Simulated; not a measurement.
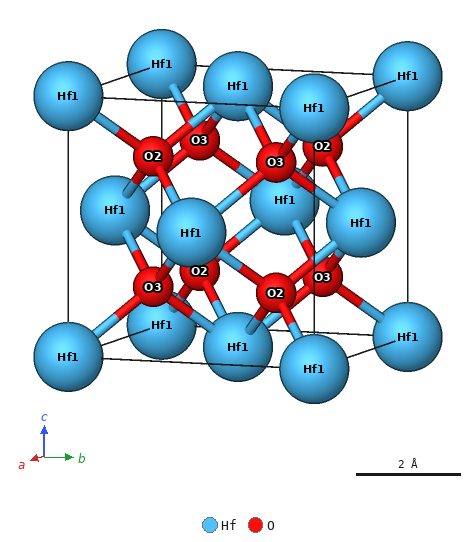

The structure (ball-and-stick view of the cell 4 times as large as that of the calculation, set on its symmetry axes, seen slightly off an axis; atoms are numbered from 1 in the order of the input). Near neighbours in the crystal (not all of them lie inside the picture): Hf has 8 O at 2.19 Å; O has 4 Hf at 2.19 Å.

**Band-structure calculation, with input and output: HfO₂**

HfO₂ (Fm-3m, 3 atoms in the cell), computed with DFT, r2SCAN, plane waves, PAW, no spin polarisation.

The structure was built on a prototype by a generator. The geometry comes from this level: r2SCAN. Figures and captions count atoms from 1; the log counts them from 0 in places.

Output
```
scf.n_extra_bands = 4 over 19 filled bands (N_el = 38.0): the run solves 23 bands
Engine: dft, aarch64-unknown-linux-gnu
Pseudopotentials: kind: paw
Pseudopotential: Hf, paw, valence charge 26, recommended cutoff 500 eV (meta_gga), Hf.paw
Pseudopotential: O, paw, valence charge 6, recommended cutoff 500 eV (meta_gga), O.paw
Functional definition: r2SCAN
  parameter k0 = 0.174
  parameter k1 = 0.065
  parameter a1 = 4.9479
  exchange = r2scan_x(k0 = k0, k1 = k1, a1 = a1)
  correlation = r2scan_c
Crystal: 3 atoms, lattice volume = 32.357 Å³
Basis set: ecut = 500 eV, 869 PW (Γ), exchange–correlation on 108×108×108 points (64 copies of the dense FFT grid, shifted against one another)
Bands: 23, of which v1, the nominal top of the filled ones, is band 19 counted from 1 (18 counted from 0)
Symmetry: 48 space group operations
Space group: Fm-3m (ITA 225), of the structure as read, at distance tolerance 3.2e-5 Å
k-points: 29 of 512
Non-local potential: Hf, projectors of the file, l = 0: 3, l = 1: 2, l = 2: 2, l = 3: 3
Non-local potential: O, projectors of the file, l = 0: 2, l = 1: 2, l = 2: 1
PAW form: soft (Blöchl's): semilocal exchange-correlation on the pseudo side does not see the compensation charge
PAW frozen core: Hf, regenerated for the run's functional (the file was generated under x = pbe(κ = 0.804, μ = 0.2195149727645171), c = pbe(β = 0.06672455060314922))
PAW frozen core: O, regenerated for the run's functional (the file was generated under x = pbe(κ = 0.804, μ = 0.2195149727645171), c = pbe(β = 0.06672455060314922))
PAW one-centre angular grid: Hf, 974 points (default); XC on 160 Gauss nodes
PAW one-centre angular grid: O, 302 points (default); XC on 160 Gauss nodes
Initial density: superposition of atomic densities (neutral atoms: chi_scale 0, normalization atom), corrected by the library's trained network
Initial wavefunctions: pseudopotential atomic-orbital guess
Functional: x = r2scan, c = r2scan; τ floored in thin density (d = 2e-4 eV/Å³)
SCF iter   1: F=—  HF=-16876.128705 eV  |F-HF|=—  |Δ(HF+E_count)|=         —  Δρ=1.18e-2  dr2=4.10e-2  dr2_τ=2.27e-1  ethr=1.77e-3  ⟨swp⟩=4.0  Hψ=2211  notcnv=0  defer=50
preconditioner: auto → none  [insulator: Δε(μ)=4.468 eV  Ē_g=19.342 eV  n_scr=14 (ndim 8)  ℏωp=39.2 eV  f_vac=0.060  ε∞_Penn≈5.1]
SCF iter   2: F=—  HF=-16876.190256 eV  |F-HF|=—  |Δ(HF+E_count)|=   6.16e-2  Δρ=6.11e-3  dr2=3.62e-3  dr2_τ=2.48e-3  ethr=1.08e-4  ⟨swp⟩=2.0  Hψ=1508  notcnv=0  defer=58
SCF iter   3: F=—  HF=-16876.190377 eV  |F-HF|=—  |Δ(HF+E_count)|=   1.20e-4  Δρ=2.49e-3  dr2=9.03e-4  dr2_τ=1.35e-4  ethr=9.53e-6  ⟨swp⟩=2.0  Hψ=1157  notcnv=0  defer=58
SCF iter   4: F=—  HF=-16876.190676 eV  |F-HF|=—  |Δ(HF+E_count)|=   2.99e-4  Δρ=1.33e-3  dr2=3.64e-4  dr2_τ=6.38e-5  ethr=2.38e-6  ⟨swp⟩=2.0  Hψ=1240  notcnv=0  defer=58
SCF iter   5: F=—  HF=-16876.190554 eV  |F-HF|=—  |Δ(HF+E_count)|=   1.21e-4  Δρ=2.67e-4  dr2=1.98e-5  dr2_τ=1.56e-6  ethr=9.57e-7  ⟨swp⟩=2.0  Hψ=1074  notcnv=0  defer=37
SCF iter   6: F=—  HF=-16876.190557 eV  |F-HF|=—  |Δ(HF+E_count)|=   2.56e-6  Δρ=7.73e-5  dr2=1.78e-6  dr2_τ=1.68e-7  ethr=5.20e-8  ⟨swp⟩=2.0  Hψ=1101  notcnv=0
SCF iter   7: F=-16876.190557 eV  HF=-16876.190557 eV  |F-HF|=1.41e-8  |Δ(HF+E_count)|=   1.70e-7  Δρ=1.33e-5  dr2=3.75e-8  dr2_τ=3.50e-9  ethr=2.63e-10  ⟨swp⟩=8.5  Hψ=5106  notcnv=0
SCF 1 converged in 7 iterations: F = -16876.190557 eV  dr2 = 3.75e-8
  greatest PAW one-centre occupation: 0.999 electrons in one spin orbital (limit 2), on the Hf atom at site 0 (counted from 0), in its partial waves of l = 3
```

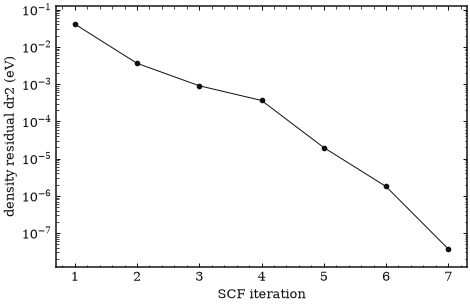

Convergence of the self-consistent field: density residual dr2 against the SCF iteration. The residual falls at every step.

```
NSCF: frozen V_eff on 7 k-points
SCF converged after 7 iterations
Free energy (F): -16876.190557 eV
Harris-Foulkes:  -16876.190557 eV  (|F-HF|=1.41e-8)
Internal energy: -16876.190557 eV  (E = F + TS)
E sigma→0 (E₀):  -16876.190557 eV
Fermi energy:    15.835234 eV
--- Per-component energies (eV) ---
  E_band       = 30.845651
  E_kinetic    = 774.942016
  E_local      = -5718.031372  (includes V_loc(G=0)·N_el)
  E_nonlocal   = -1152.541470
  E_hartree    = 2626.690868
  E_xc         = -431.126701
  E_vxc        = -505.354695  (∫ρ·V_xc dr)
  E_paw        = -7271.105281  (= ΣΔE_a)
  E_vpaw       = 1350.908310  (= ΣTr[D̂ρ^β])
  E_aug_tail   = 0.002126  (compensation charges beyond the density's cutoff)
  E_vtau       = 27.533929  (kinetic-family band-sum trace: ∫τ·v_τ [+ j·A + Jᵃ·Aᵃ] dr)
  E_ewald      = -5705.278382
  E_core_change = 0.257640  (= ΣΔE_core)
  E_smearing   = -0.000000  (= −TS)
  E_closure    = 0.000000  (closes the sum)
  Σ components = -16876.190557   (vs F -16876.190557, Δ=0.00e0)
--- Forces (eV/Å), atoms counted from 1 ---
  atom   1  Hf    -0.00000000     0.00000000    -0.00000000
  atom   2  O     -0.00000000    -0.00000000     0.00000000
  atom   3  O      0.00000000     0.00000000     0.00000000
  max |Σ_I F_I| component: 1.16e-18 eV/Å
--- Stress (GPa, compression-positive) ---
        0.015831       0.000000       0.000000
       -0.000000       0.015831      -0.000000
       -0.000000      -0.000000       0.015831
  P = ⅓ Tr σ = 0.0158 GPa (0.158 kbar)
--- Band table (eV; the first three rows and the last of 29) ---
  k-point 0: bands = ["-46.7787", "-14.6237", "-14.6237", "-14.6237", "-3.9832", "-1.1219", "4.8529", "4.8529", "4.8529", "4.9235", "4.9235", "4.9235", "5.1119", "10.3072", "10.3072", "10.3072", "15.1871", "15.1871", "15.1871", "20.2557", "20.2557", "22.3050", "26.9490"]
  k-point 1: bands = ["-46.7765", "-14.6978", "-14.6314", "-14.6314", "-3.7722", "-1.2657", "4.8564", "4.8564", "4.8572", "4.9174", "4.9174", "4.9236", "5.0663", "10.4654", "10.4654", "10.7463", "14.7344", "14.9083", "14.9083", "20.5341", "20.5341", "22.9022", "26.2279"]
  k-point 2: bands = ["-46.7711", "-14.8694", "-14.6499", "-14.6499", "-3.2782", "-1.5584", "4.8632", "4.8632", "4.8706", "4.9059", "4.9059", "4.9240", "4.9856", "10.8541", "10.8541", "11.7552", "13.8196", "14.3834", "14.3834", "20.9558", "20.9558", "23.4397", "25.7813"]
  k-point 28: bands = ["-46.7584", "-14.9454", "-14.9454", "-14.7545", "-2.0416", "-2.0416", "4.8696", "4.8800", "4.8860", "4.8900", "4.8900", "4.9134", "4.9134", "10.4432", "10.6216", "13.1652", "13.1652", "14.3712", "15.6125", "21.1357", "21.5418", "23.5226", "23.5226"]
```

File bands.tsv
```
# k_distance	band_0	band_1	band_2	band_3	band_4	band_5	band_6	band_7	band_8	band_9	band_10	band_11	band_12	band_13	band_14	band_15	band_16	band_17	band_18	band_19	band_20	band_21	band_22
# fermi_ev = 15.835234
# lock_threshold_ev = 1e-6
# [0, 0, 0] at k_distance = 0.000000
# [0.5, 0, 0.5] at k_distance = 1.242138
# [0.625, 0.25, 0.625] at k_distance = 1.681300
# [0.375, 0.375, 0.75] at k_distance = 2.441951
# [0.5, 0.5, 0.5] at k_distance = 3.202601
# [0.5, 0.25, 0.75] at k_distance = 4.080925
# [0, 0.5, 0.5] at k_distance = 5.469678
# levels_relative_to = fermi_ev
# free_energy_ev = -16876.190557
# largest_residual_norms_ev = 2.996e-3 9.137e-4 1.264e-3 2.741e-3 5.748e-4 1.181e-3 3.291e-4 6.096e-4 9.174e-4 8.773e-4 1.208e-3 1.657e-3 7.822e-4 7.505e-4 1.593e-3 2.105e-3 4.089e-3 1.177e-3 3.750e-3 1.102e-3 3.308e-3 1.668e-3 1.584e-3
0.000000	-62.613952	-30.458891	-30.458891	-30.458891	-19.818406	-16.957173	-10.982351	-10.982351	-10.982351	-10.911767	-10.911767	-10.911767	-10.723313	-5.528059	-5.528059	-5.528059	-0.648109	-0.648109	-0.648109	4.420466	4.420466	6.469773	11.113725
1.242138	-62.593595	-30.965045	-30.587641	-30.587641	-18.098371	-17.669521	-10.965143	-10.959702	-10.959702	-10.940403	-10.937885	-10.937885	-10.896592	-6.621460	-3.593353	-3.593353	-1.617245	-1.617245	0.000000	4.302979	6.046834	7.253830	8.757883
1.681300	-62.594024	-30.863285	-30.706158	-30.562921	-18.032450	-17.758869	-10.963772	-10.958397	-10.957153	-10.941604	-10.938166	-10.931336	-10.910340	-5.950362	-4.140084	-3.464109	-2.331402	-1.396519	-0.352025	4.813411	5.966030	7.534363	8.142033
2.441951	-62.594024	-30.863285	-30.706158	-30.562921	-18.032450	-17.758869	-10.963772	-10.958397	-10.957153	-10.941604	-10.938166	-10.931336	-10.910340	-5.950362	-4.140084	-3.464109	-2.331402	-1.396519	-0.352025	4.813411	5.966030	7.534363	8.142033
3.202601	-62.598663	-30.931410	-30.511215	-30.511215	-18.600516	-17.526477	-10.972310	-10.972310	-10.951498	-10.932552	-10.932552	-10.910742	-10.903549	-4.448572	-4.448572	-3.128144	-2.807260	-1.901695	-1.901695	5.124631	5.124631	7.584630	9.577392
4.080925	-62.593585	-30.780630	-30.780630	-30.589737	-17.876802	-17.876802	-10.965600	-10.955263	-10.949235	-10.945269	-10.945269	-10.921797	-10.921797	-5.392005	-5.213585	-2.670022	-2.670022	-1.464005	-0.222686	5.300489	5.706579	7.687402	7.687402
5.469678	-62.593595	-30.965045	-30.587641	-30.587641	-18.098371	-17.669521	-10.965143	-10.959702	-10.959702	-10.940403	-10.937885	-10.937885	-10.896592	-6.621460	-3.593353	-3.593353	-1.617245	-1.617245	0.000000	4.302979	6.046834	7.253830	8.757883
```

File v_z.tsv
```
# z_ang	v_es[eV]	v_tot[eV]
# format = dft-planar-average/11
# xc	r2scan
# density_cutoff_ev	2000
# datasets	Hf=:simpson_from_first_knot:soft:shift=0	O=:simpson_from_first_knot:soft:shift=0
# lattice	0.000000000	2.529182292	2.529182292
# lattice	2.529182292	0.000000000	2.529182292
# lattice	2.529182292	2.529182292	0.000000000
# sites	3
# site	72	0.000000000	0.000000000	0.000000000
# site	8	1.264591146	1.264591146	1.264591146
# site	8	3.793773439	3.793773439	3.793773439
0.000000	6.535455e0	-9.085652e0
0.132474	6.185997e0	-9.402051e0
0.264948	5.564086e0	-9.816136e0
0.397423	5.161280e0	-9.815565e0
0.529897	5.168394e0	-9.319974e0
0.662371	5.690442e0	-8.219019e0
0.794845	6.769682e0	-6.452022e0
0.927320	8.333898e0	-4.127209e0
1.059794	1.020444e1	-1.593002e0
1.192268	1.218378e1	8.821211e-1
1.324742	1.408796e1	3.320487e0
1.457216	1.584661e1	5.620187e0
1.589691	1.737052e1	7.493459e0
1.722165	1.841184e1	8.709275e0
1.854639	1.841184e1	8.709275e0
1.987113	1.737052e1	7.493459e0
2.119587	1.584661e1	5.620187e0
2.252062	1.408796e1	3.320487e0
2.384536	1.218378e1	8.821211e-1
2.517010	1.020444e1	-1.593002e0
2.649484	8.333898e0	-4.127209e0
2.781959	6.769682e0	-6.452022e0
2.914433	5.690442e0	-8.219019e0
3.046907	5.168394e0	-9.319974e0
3.179381	5.161280e0	-9.815565e0
3.311855	5.564086e0	-9.816136e0
3.444330	6.185997e0	-9.402051e0
```

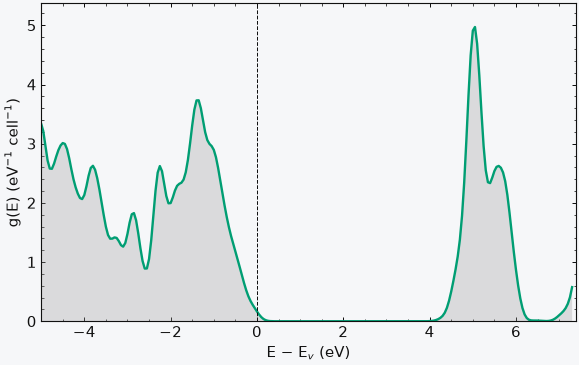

Density of states (the curve is built from the levels of the k mesh with Gaussians 0.3 eV wide, which also blur the band edges), with energies from the valence-band top. There is a gap of 4.30 eV on the k-point mesh. Small ripples come from the finite k-point mesh.

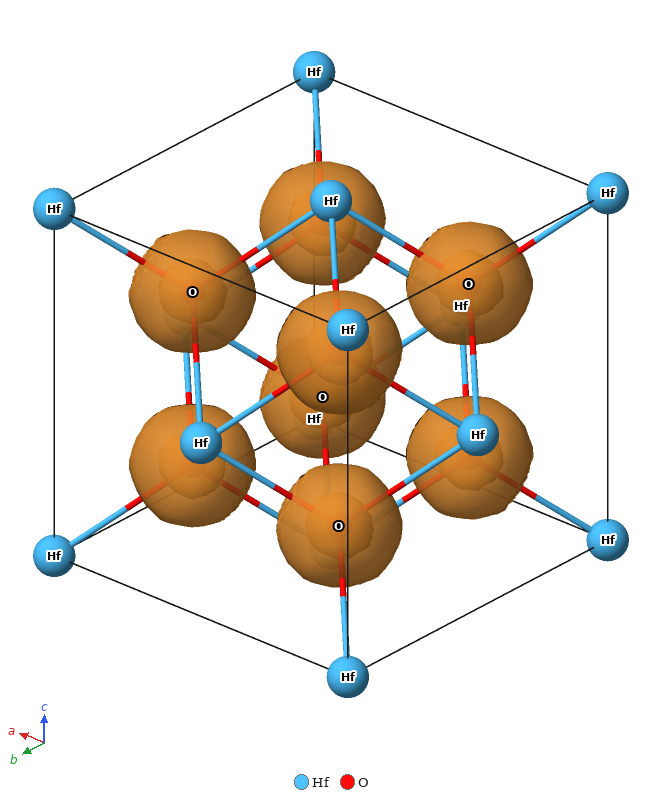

Isosurface of the electron localisation function at 0.75 (orange), seen at an oblique angle. Only the valence region is drawn (cores and ρ < 0.01 e/Å³ removed). Sticks mark near contacts. The outline is the cell set on symmetry axes. Along the contacts the grid gives the following. Hf–O (2.19 Å): the ELF peaks at about 0.85 in the valence shell of O, 0.7 Å from its nucleus, and drops to about 0.15 between the two atoms. The fields are those of the smooth PAW valence density.

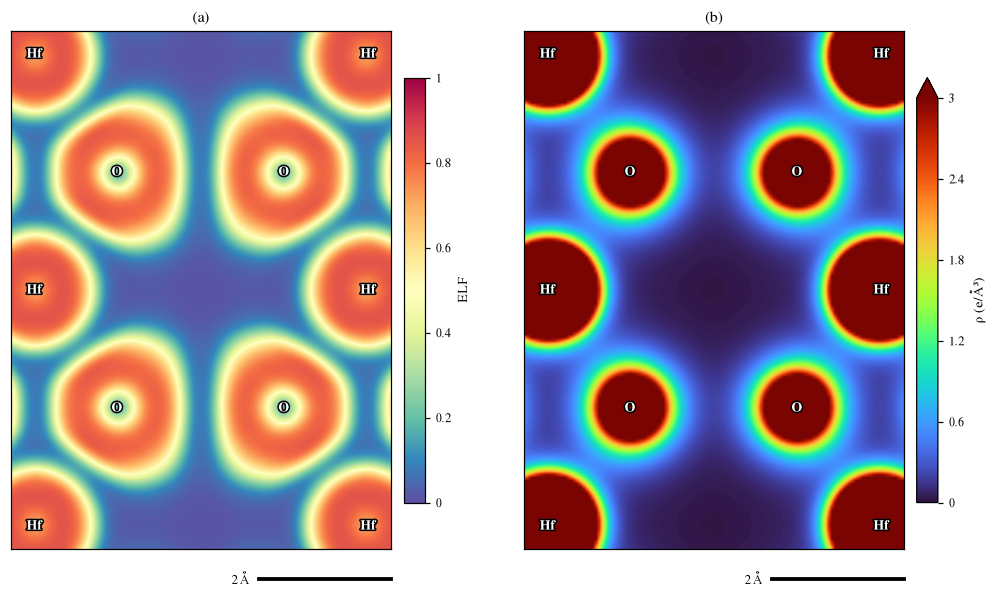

(a) electron localisation function; (b) valence electron density on the (101) plane of the conventional cell. The section cuts through Hf and O sites. Hf–O (2.19 Å): ρ at the midpoint is about 0.57 e/Å³; the ELF peaks at about 0.85 in the valence shell of O, 0.6 Å from its nucleus, and drops to about 0.15 between the two atoms. Away from the nuclei the density in this plane falls to 0.02 e/Å³ at its lowest. The strong features right at Hf lie inside the PAW spheres (semicore, d or f shells) and say nothing about bonding.

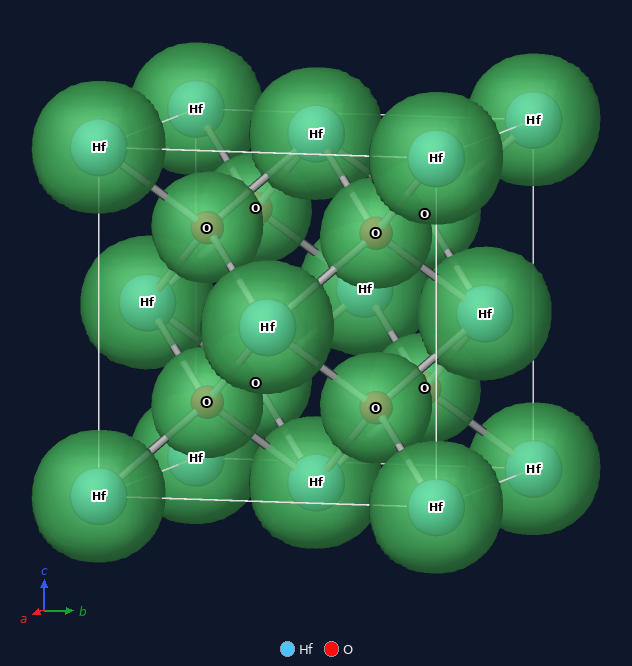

Isosurface of the valence electron density at 0.8 e/Å³ (green), seen slightly off an axis. Sticks mark near contacts. The outline is the cell set on symmetry axes. At this value the density breaks into separate islands; it holds about 85 % of the electrons treated as valence (semicore included). It is pinched off along the Hf–O (2.19 Å) contacts. On the grid the lowest density along these lines, outside the cores, is 0.55 e/Å³ (Hf–O, 2.19 Å).

This output came from the following input.

The input
```yaml
crystal:
  lattice:
    - [0.0, 2.5291822925, 2.5291822925]
    - [2.5291822925, 0.0, 2.5291822925]
    - [2.5291822925, 2.5291822925, 0.0]
  atoms:
    - { symbol: Hf, position: [0.0, 0.0, 0.0] }
    - { symbol: O, position: [0.25, 0.25, 0.25] }
    - { symbol: O, position: [0.75, 0.75, 0.75] }
kpoints:
  mp_grid: { grid: [8, 8, 8] }
  band_path:
    path:
      - [0.0, 0.0, 0.0]
      - [0.5, 0.0, 0.5]
      - [0.625, 0.25, 0.625]
      - [0.375, 0.375, 0.75]
      - [0.5, 0.5, 0.5]
      - [0.5, 0.25, 0.75]
      - [0.0, 0.5, 0.5]
    npoints: 1
hamiltonian:
  xc: r2scan
scf:
  occupations: { method: fixed }
  n_extra_bands: 4
output:
  forces: true
  stress: true
  eigenvalues: true
  write_density: true
  write_potential: true
  elf: true
  volumetric_format: npy
```

Run as:
```bash
dft run input.yaml --threads 4 --pin off --max-ram 7372MiB --backend cpu --events-out ev --progress --plain --runs-dir out
```

Summary

- outcome: converged
- space group (tolerance 0.01 Å): Fm-3m (225)
- electrons treated: 38
- free energy: −16876.1906 eV
- Fermi energy: 15.835 eV
- gap on the k-point mesh: 4.30 eV
- pressure: 0.02 GPa
- largest force (length of the vector): under 0.001 eV/Å
- hardware: 4 threads of Arm Neoverse V1, 24 GiB of memory available, shared host
- wall time: 1.6 s (CPU time 5.1 s)
- peak memory: 0.41 GiB

Notes

Spin–orbit coupling is left out, which matters for Hf.
